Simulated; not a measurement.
The calculation's input:

```
crystal:
  lattice:
    - [0.0, 2.6760279007, 2.6760279007]
    - [2.6760279007, 0.0, 2.6760279007]
    - [2.6760279007, 2.6760279007, 0.0]
  atoms:
    - { symbol: Hf, position: [0.5, 0.5, 0.5] }
    - { symbol: Si, position: [0.0, 0.0, 0.0] }
basis:
  ecutwfc: 420
kpoints:
  mp_grid: { grid: [18, 18, 18] }
hamiltonian:
  xc: pbe
scf:
  occupations: { method: gaussian, width: 0.1 }
output:
  forces: true
  stress: true
  eigenvalues: true
  write_density: true
  write_potential: true
  elf: true
  volumetric_format: npy
relax:
  adjacent_minimum: "off"
  f_tol: 0.01
  max_steps: 80
  cell: { stress_tol: 0.05 }
```

Command:

```sh
dft run input.yaml --threads 1 --pin off --max-ram 2560MiB --backend cpu --events-out ev --progress --plain --runs-dir out
```

Below, planes, directions and counts refer to the conventional cell (a = 5.36 Å, b = 5.36 Å, c = 5.36 Å, α = 90.00°, β = 90.00°, γ = 90.00°).

The fields are those of the run's last geometry, not of the input's.

Space group Fm-3m; a structure generated by program, which may or may not match a known phase.

The calculation used DFT PBE, scalar-relativistic, plane waves, PAW.

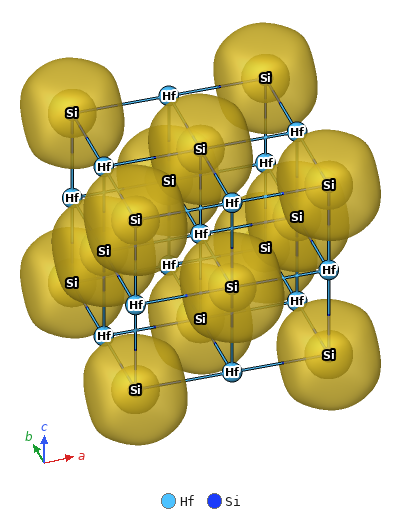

HfSi. Isosurface of the electron localisation function at 0.55 (yellow), seen at an oblique angle. Core shells and regions of very low density are left out. Sticks mark near contacts.

In a PAW calculation such maps are meaningful between the atoms, not at the nuclei.

Describe the localisation domains.

Answer. The surface consists of four regions wrapped around Si (the valence shell of each), counted in one cell of 8 atoms. Any copies at cell faces, edges or corners count once. Along the contacts the grid gives the following. Hf–Si (2.68 Å): the ELF peaks at about 0.75 in the valence shell of Si, 0.9 Å from its nucleus, and is about 0.40 at the midpoint.

Metal or insulator at this level of theory?

Answer. It has no gap at the Fermi level in this calculation.

Cost: a run of the PBE cell relaxation behind this (2 atoms in its input) took 37 s of wall time on one thread of Arm Neoverse V1, with a peak memory of 0.42 GiB. The host was shared with other jobs. The program was a development build.
